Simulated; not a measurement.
# ZrC/CaO/ZrC under bias, part 2 of 4

Wanted: I(V) for ZrC/CaO/ZrC. Both electrodes are ZrC rock salt(001); the barrier is CaO rock salt(001) (non-polar). In the first transport cell, after relaxation, the nearest pair of electrode and barrier is Zr–O at 2.44 Å, along the normal, at the lower face and Zr–O at 2.44 Å, along the normal, at the upper one. All share a net of side 3.33 Å, which strains the lower electrode by +0.0 % and the barrier by -2.5 %, against typed lattice constants near PBE's. The first steps treat the bulk electrodes alone.

PBE DFT, plane waves, PAW files (the session's first sound run).

So far. Step 2 (Layer spacing of the electrode): Little changed from the start: no atom moved by 0.005 Å and no cell edge by 0.1 %.

## Step 3: Relaxing the interfaces

System of this step: ZrC/CaO/ZrC. The cell holds 24 atoms: 8 C, 8 Zr, 4 O and 4 Ca. Cell: a = 3.330 Å, b = 3.330 Å, c = 42.843 Å, α = 90.0°, β = 90.0°, γ = 90.0°. Vacuum lies along c.

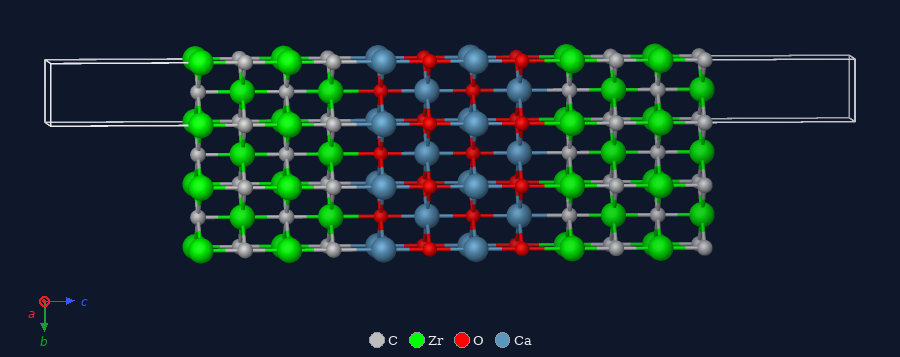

The cell of this step (carbon light grey, zirconium green, oxygen red, calcium blue). 1×3×1 cells are drawn. Some periodic images of atoms are drawn too.

Tunnelling depends exponentially on distance, so the interfaces are relaxed first. A short slab in vacuum serves: only the barrier and the layers next to it are taken over, and later cells can add or drop layers in the barrier's middle. The dipole correction removes the field that unlike faces would set up across the vacuum.

input.yaml reads:

```yaml
crystal:
  lattice:
    - [3.33, 0.0, 0.0]
    - [0.0, 3.33, 0.0]
    - [0.0, 0.0, 42.8432004696]
  atoms:
    - { symbol: C, position: [0.5, 0.5, 0.1867274133] }
    - { symbol: Zr, position: [0.0, 0.0, 0.1867274133] }
    - { symbol: C, position: [0.0, 0.0, 0.2417007595] }
    - { symbol: Zr, position: [0.5, 0.5, 0.2417007595] }
    - { symbol: C, position: [0.5, 0.5, 0.2966741057] }
    - { symbol: Zr, position: [0.0, 0.0, 0.2966741057] }
    - { symbol: C, position: [0.0, 0.0, 0.351647452] }
    - { symbol: Zr, position: [0.5, 0.5, 0.351647452] }
    - { symbol: O, position: [0.5, 0.5, 0.4139688189] }
    - { symbol: Ca, position: [0.0, 0.0, 0.4139688189] }
    - { symbol: O, position: [0.0, 0.0, 0.4713229396] }
    - { symbol: Ca, position: [0.5, 0.5, 0.4713229396] }
    - { symbol: O, position: [0.5, 0.5, 0.5286770604] }
    - { symbol: Ca, position: [0.0, 0.0, 0.5286770604] }
    - { symbol: O, position: [0.0, 0.0, 0.5860311811] }
    - { symbol: Ca, position: [0.5, 0.5, 0.5860311811] }
    - { symbol: C, position: [0.5, 0.5, 0.648352548] }
    - { symbol: Zr, position: [0.0, 0.0, 0.648352548] }
    - { symbol: C, position: [0.0, 0.0, 0.7033258943] }
    - { symbol: Zr, position: [0.5, 0.5, 0.7033258943] }
    - { symbol: C, position: [0.5, 0.5, 0.7582992405] }
    - { symbol: Zr, position: [0.0, 0.0, 0.7582992405] }
    - { symbol: C, position: [0.0, 0.0, 0.8132725867] }
    - { symbol: Zr, position: [0.5, 0.5, 0.8132725867] }
kpoints:
  mp_grid: { grid: [8, 8, 1] }
scf:
  occupations: { method: fermi_dirac, width: 0.1 }
  max_iter: 150
hamiltonian:
  xc: pbe
efield:
  axis: 3
  dipole_correction: true
relax:
  f_tol: 0.04
  max_steps: 60
output:
  forces: true
```

Run with:

```bash
dft run input.yaml --threads 4 --pin off --max-ram 16384MiB --backend cpu --events-out ev --progress --plain --runs-dir out
```

Numbers of over 12 decimals in the logs are rounded to 6 here.

Log:

```text
[...]
Crystal: 24 atoms, lattice volume = 475.084 Å³
Basis set: ecut = 420 eV, 9359 PW (Γ), exchange–correlation on 48×48×576 points (8 copies of the dense FFT grid, shifted against one another)
Bands: 120, of which v1, the nominal top of the filled ones, is band 96 counted from 1 (95 counted from 0)
Symmetry: 8 space group operations
k-points: 15 of 64
[...]
SCF iter   1: F=—  HF=-45039.342348 eV  |F-HF|=—  |Δ(HF+E_count)|=         —  Δρ=2.34e-3  dr2=3.93e-1  ethr=1.77e-3  p=0.000 e·Å  D=2.04e-13 V/Å  ΔV_dip=-0.00 eV  dr2_dipole=2.13e-8  V_vac-E_F(+/−)=3.61/3.61 eV  ⟨swp⟩=15.1  Hψ=10393  notcnv=0  defer=20
efield: sawtooth ramp at fractional position 0.9500 (placed from the atoms, in the widest stretch of the axis that holds none; the zero of the levels goes with the place), width 0.1000; the density the first Hamiltonian is built on has a dipole p = 0.000 e·Å; the dipole correction subtracts the counter field D = 2.04e-13 V/Å, which shifts the + side's vacuum level by -0.00 eV against the − side's; the planar-averaged density in the ramp window peaks in size at 2.0e-5 e/Å³
[...]
SCF iter   2: F=—  HF=-45039.393418 eV  |F-HF|=—  |Δ(HF+E_count)|=   5.11e-2  Δρ=3.53e-3  dr2=7.60e-1  ethr=2.05e-4  p=0.000 e·Å  D=4.26e-6 V/Å  ΔV_dip=-0.00 eV  dr2_dipole=4.42e-8  V_vac-E_F(+/−)=3.86/3.86 eV  ⟨swp⟩=3.0  Hψ=3231  notcnv=0  defer=135
[...]
SCF iter   6: F=-45039.304107 eV  HF=-45039.304117 eV  |F-HF|=9.55e-6  |Δ(HF+E_count)|=   2.04e-5  Δρ=6.40e-5  dr2=1.79e-5  ethr=2.08e-8  p=0.000 e·Å  D=2.23e-7 V/Å  ΔV_dip=-0.00 eV  dr2_dipole=9.72e-12  V_vac-E_F(+/−)=3.68/3.68 eV  ⟨swp⟩=3.0  Hψ=7084  notcnv=0
WARN: efield: at this solve's end the planar-averaged density reaches 1.27e-5 e/Å³ inside the ramp window [0.9267, 0.0733] (bound 1e-5 e/Å³); the window's nearer edge stands 4.86 Å from this solve's nearest atom along the axis. Its work functions, free energy, forces, stress, dipole, levels and responses can be off, and this figure does not tell by how much. A short vacuum, a low `basis.ecutwfc` or `basis.ecutrho_ratio` and negative occupations (`scf.occupations.method`) can put density there. See the manual's quickstart, § The vacuum guard
SCF 1 converged in 6 iterations: F = -45039.304107 eV  dr2 = 1.79e-5
[...]
relax step   1: F+E_penalty+E_count = -45039.30410698 eV  Δ(F+E_penalty+E_count) = +0.000e0 eV  max|allowed force component| = 1.131e0 eV/Å  Δτ_max = 0.0000 Å  (6 SCF iters, dr2 threshold 4.00e-5 eV, accepted)
[...]
SCF iter   1: F=—  HF=-45039.561464 eV  |F-HF|=—  |Δ(HF+E_count)|=         —  Δρ=9.66e-3  dr2=7.93e-1  ethr=4.12e-4  p=0.000 e·Å  D=2.23e-7 V/Å  ΔV_dip=-0.00 eV  dr2_dipole=6.70e-11  V_vac-E_F(+/−)=3.81/3.81 eV  ⟨swp⟩=1.1  Hψ=6370  notcnv=0  defer=132
efield: sawtooth ramp at fractional position 0.9500 (handed on by an earlier solve), width 0.1000; the density the first Hamiltonian is built on has a dipole p = 0.000 e·Å; the dipole correction subtracts the counter field D = 2.23e-7 V/Å, which shifts the + side's vacuum level by -0.00 eV against the − side's; the planar-averaged density in the ramp window peaks in size at 4.3e-6 e/Å³
[...]
SCF iter   2: F=—  HF=-45039.754103 eV  |F-HF|=—  |Δ(HF+E_count)|=   1.93e-1  Δρ=9.55e-3  dr2=1.57e0  ethr=4.12e-4  p=0.000 e·Å  D=1.28e-7 V/Å  ΔV_dip=-0.00 eV  dr2_dipole=2.20e-9  V_vac-E_F(+/−)=4.11/4.11 eV  ⟨swp⟩=5.1  Hψ=4986  notcnv=0  defer=148
[...]
SCF iter   7: F=-45039.408746 eV  HF=-45039.408743 eV  |F-HF|=3.16e-6  |Δ(HF+E_count)|=   9.53e-6  Δρ=3.51e-5  dr2=3.89e-6  ethr=3.46e-8  p=-0.000 e·Å  D=-6.68e-8 V/Å  ΔV_dip=0.00 eV  dr2_dipole=6.40e-12  V_vac-E_F(+/−)=4.28/4.29 eV  ⟨swp⟩=4.0  Hψ=4717  notcnv=0
SCF 2 converged in 7 iterations: F = -45039.408746 eV  dr2 = 3.89e-6
[...]
relax step   2: F+E_penalty+E_count = -45039.40874610 eV  Δ(F+E_penalty+E_count) = -1.046e-1 eV  max|allowed force component| = 1.288e0 eV/Å  Δτ_max = 0.1940 Å  (7 SCF iters, dr2 threshold 8.00e-5 eV, accepted)
[...]
SCF iter   7: F=-45039.580246 eV  HF=-45039.580245 eV  |F-HF|=8.16e-7  |Δ(HF+E_count)|=   9.27e-6  Δρ=3.89e-5  dr2=4.93e-6  ethr=1.34e-8  p=-0.000 e·Å  D=-4.10e-8 V/Å  ΔV_dip=0.00 eV  dr2_dipole=4.72e-11  V_vac-E_F(+/−)=4.01/4.01 eV  ⟨swp⟩=4.1  Hψ=5062  notcnv=0
SCF 3 converged in 7 iterations: F = -45039.580246 eV  dr2 = 4.93e-6
relax step   3: F+E_penalty+E_count = -45039.58024559 eV  Δ(F+E_penalty+E_count) = -1.715e-1 eV  max|allowed force component| = 1.788e-1 eV/Å  Δτ_max = 0.1545 Å  (7 SCF iters, dr2 threshold 1.00e-4 eV, accepted)
[...]
relax step   4: F+E_penalty+E_count = -45039.58761806 eV  Δ(F+E_penalty+E_count) = -7.372e-3 eV  max|allowed force component| = 7.502e-2 eV/Å  Δτ_max = 0.0421 Å  (7 SCF iters, dr2 threshold 2.00e-6 eV, accepted)
SCF iter   1: F=—  HF=-45039.588437 eV  |F-HF|=—  |Δ(HF+E_count)|=         —  Δρ=6.17e-4  dr2=3.43e-3  ethr=1.69e-5  p=0.000 e·Å  D=3.74e-8 V/Å  ΔV_dip=-0.00 eV  dr2_dipole=1.04e-12  V_vac-E_F(+/−)=3.99/3.99 eV  ⟨swp⟩=2.8  Hψ=3245  notcnv=0  defer=136
[...]
SCF iter   7: F=-45039.588743 eV  HF=-45039.588743 eV  |F-HF|=4.77e-8  |Δ(HF+E_count)|=   1.55e-7  Δρ=3.75e-6  dr2=4.76e-8  ethr=5.21e-11  p=-0.000 e·Å  D=-1.69e-8 V/Å  ΔV_dip=0.00 eV  dr2_dipole=5.05e-14  V_vac-E_F(+/−)=4.00/4.00 eV  ⟨swp⟩=5.0  Hψ=5948  notcnv=0
SCF 5 converged in 7 iterations: F = -45039.588743 eV  dr2 = 4.76e-8
[...]
relax step   5: F+E_penalty+E_count = -45039.58874291 eV  Δ(F+E_penalty+E_count) = -1.125e-3 eV  max|allowed force component| = 8.752e-3 eV/Å  Δτ_max = 0.0089 Å  (7 SCF iters, accepted)
SCF converged after 7 iterations
Free energy (F): -45039.588743 eV
[...]
Internal energy: -45039.502646 eV  (E = F + TS)
E sigma→0 (E₀):  -45039.545695 eV
Entropy (-TS):   -0.086097 eV (-3.587 meV/atom)
Fermi energy:    7.458684 eV
Dipole field:    D = -0.000000 V/Å  (p = -0.000001 e·Å, saw-weighted, corrected)
Work function:   Φ+ = 3.9999 eV   Φ− = 3.9999 eV
Levels:          The Fermi level and band energies are counted from a zero that moves with the ramp; work functions are not
[...]
--- Forces (eV/Å), atoms counted from 1 ---
  atom   1  C     -0.00000000     0.00000000     0.00160055
  atom   2  Zr     0.00000000     0.00000000     0.00268259
  atom   3  C     -0.00000000     0.00000000    -0.00027969
  atom   4  Zr     0.00000000     0.00000000     0.00118586
  atom   5  C     -0.00000000     0.00000000    -0.00143452
  atom   6  Zr     0.00000000     0.00000000    -0.00037372
  atom   7  C     -0.00000000     0.00000000     0.00875076
  atom   8  Zr    -0.00000000     0.00000000    -0.00388419
  atom   9  O     -0.00000000     0.00000000    -0.00126257
  atom  10  Ca     0.00000000     0.00000000    -0.00023969
  atom  11  O     -0.00000000     0.00000000    -0.00212436
  atom  12  Ca     0.00000000     0.00000000    -0.00657904
  atom  13  O      0.00000000     0.00000000     0.00212371
  atom  14  Ca     0.00000000     0.00000000     0.00657921
  atom  15  O     -0.00000000     0.00000000     0.00126315
  atom  16  Ca    -0.00000000     0.00000000     0.00024008
  atom  17  C      0.00000000     0.00000000    -0.00875204
  atom  18  Zr     0.00000000     0.00000000     0.00388617
  atom  19  C     -0.00000000     0.00000000     0.00143427
  atom  20  Zr    -0.00000000     0.00000000     0.00037426
  atom  21  C      0.00000000     0.00000000     0.00028014
  atom  22  Zr     0.00000000     0.00000000    -0.00118490
  atom  23  C      0.00000000     0.00000000    -0.00160243
  atom  24  Zr     0.00000000     0.00000000    -0.00268372
  max |Σ_I F_I| component: 1.21e-7 eV/Å
--- Relaxed structure (5 steps of the walk, 5 accepted, 0 SCFs on fresh bases) ---
  F+E_penalty+E_count = -45039.58874291 eV   max|allowed force component| = 8.752e-3 eV/Å
  atoms:
    - { symbol: C, position: [0.5, 0.5, 0.191719] }
    - { symbol: Zr, position: [0, 0.0, 0.193526] }
    - { symbol: C, position: [0, 0.0, 0.246010] }
    - { symbol: Zr, position: [0.5, 0.5, 0.246940] }
    - { symbol: C, position: [0.5, 0.5, 0.301482] }
    - { symbol: Zr, position: [0, 0.0, 0.301347] }
    - { symbol: C, position: [0, 0.0, 0.355992] }
    - { symbol: Zr, position: [0.5, 0.5, 0.356001] }
    - { symbol: O, position: [0.5, 0.5, 0.412945] }
    - { symbol: Ca, position: [0, 0.0, 0.414176] }
    - { symbol: O, position: [0, 0.0, 0.471700] }
    - { symbol: Ca, position: [0.5, 0.5, 0.471362] }
    - { symbol: O, position: [0.5, 0.5, 0.528300] }
    - { symbol: Ca, position: [0, 0.0, 0.528638] }
    - { symbol: O, position: [0, 0.0, 0.587055] }
    - { symbol: Ca, position: [0.5, 0.5, 0.585824] }
    - { symbol: C, position: [0.5, 0.5, 0.644008] }
    - { symbol: Zr, position: [0, 0.0, 0.643999] }
    - { symbol: C, position: [0, 0.0, 0.698518] }
    - { symbol: Zr, position: [0.5, 0.5, 0.698653] }
    - { symbol: C, position: [0.5, 0.5, 0.753990] }
    - { symbol: Zr, position: [0, 0.0, 0.753060] }
    - { symbol: C, position: [0, 0.0, 0.808281] }
    - { symbol: Zr, position: [0.5, 0.5, 0.806474] }
```

It took 1.9 min on 4 threads of Arm Neoverse V1, shared host; peak memory 1.7 GiB; 7.7 min of CPU time.

Step by step:

```csv
step,energy less that of the first step (eV),largest force component (eV/Å)
1,0.0000,1.1311
2,-0.1046,1.2878
3,-0.2761,0.1788
4,-0.2835,0.0750
5,-0.2846,0.0088
```

The run keeps the 8 symmetry operations that it works with, so distortions that break them were not tested.

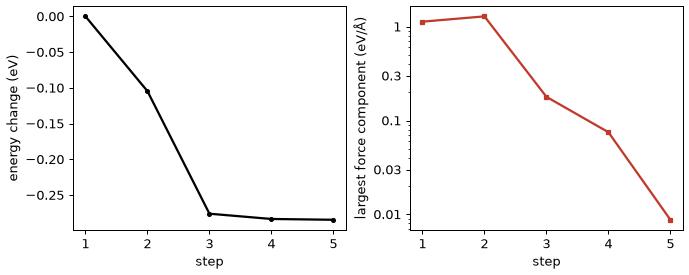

Energy and largest force along the relaxation.

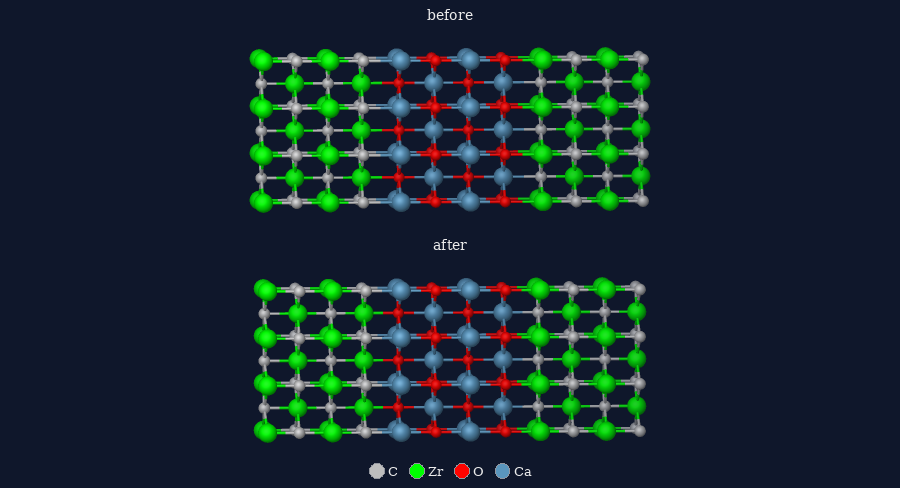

Before and after, at one scale.

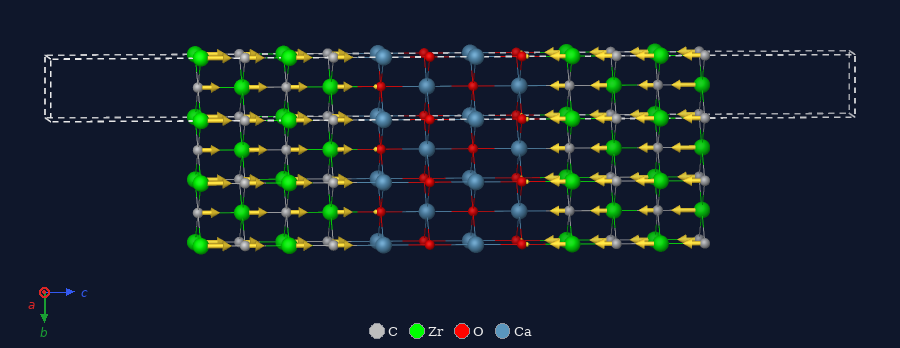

Displacements in the relaxation, exaggerated; the longest in the cell stands for 0.29 Å. 1×3×1 cells are drawn. Some periodic images of atoms are drawn too.

The atoms that moved most (Å):

```
atom     dx     dy      dz  length
 Zr2  0.000  0.000   0.291   0.291
Zr24  0.000  0.000  -0.291   0.291
 Zr4  0.000  0.000   0.224   0.224
Zr22  0.000  0.000  -0.224   0.224
  C1  0.000  0.000   0.214   0.214
 C23  0.000  0.000  -0.214   0.214
 C19  0.000  0.000  -0.206   0.206
  C5  0.000  0.000   0.206   0.206
```

Final coordinates:

```cif
data_structure
_symmetry_space_group_name_H-M 'P 1'
_symmetry_Int_Tables_number 1
_cell_length_a 3.3300
_cell_length_b 3.3300
_cell_length_c 42.8432
_cell_angle_alpha 90.000
_cell_angle_beta 90.000
_cell_angle_gamma 90.000
_cell_volume 475.08
loop_
_atom_site_label
_atom_site_type_symbol
_atom_site_fract_x
_atom_site_fract_y
_atom_site_fract_z
_atom_site_occupancy
C1 C 0.50000 0.50000 0.19172 1
Zr2 Zr 0.00000 0.00000 0.19353 1
C3 C 0.00000 0.00000 0.24601 1
Zr4 Zr 0.50000 0.50000 0.24694 1
C5 C 0.50000 0.50000 0.30148 1
Zr6 Zr 0.00000 0.00000 0.30135 1
C7 C 0.00000 0.00000 0.35599 1
Zr8 Zr 0.50000 0.50000 0.35600 1
O9 O 0.50000 0.50000 0.41295 1
Ca10 Ca 0.00000 0.00000 0.41418 1
O11 O 0.00000 0.00000 0.47170 1
Ca12 Ca 0.50000 0.50000 0.47136 1
O13 O 0.50000 0.50000 0.52830 1
Ca14 Ca 0.00000 0.00000 0.52864 1
O15 O 0.00000 0.00000 0.58705 1
Ca16 Ca 0.50000 0.50000 0.58582 1
C17 C 0.50000 0.50000 0.64401 1
Zr18 Zr 0.00000 0.00000 0.64400 1
C19 C 0.00000 0.00000 0.69852 1
Zr20 Zr 0.50000 0.50000 0.69865 1
C21 C 0.50000 0.50000 0.75399 1
Zr22 Zr 0.00000 0.00000 0.75306 1
C23 C 0.00000 0.00000 0.80828 1
Zr24 Zr 0.50000 0.50000 0.80647 1
```

This step gave:

```
free energy  : -45039.5887 eV
Fermi energy : 7.459 eV
```

The largest force component on a free atom ends at 0.0088 eV/Å. At one or more of this run's solves the program warned of density in the dipole ramp over its bound, where dipole, forces and levels can be off.

(Continued in part 3 of 4.)

[Logs are printed without paths, hosts, clocks, repeated set-up lines and the standing remarks that a program may print on its own settings, such as how far it seeks lower states.]

[Hosts, paths, dates, database ids (printed as entryN), source tags and the programs' standing remarks are cut or masked in the printed files.]
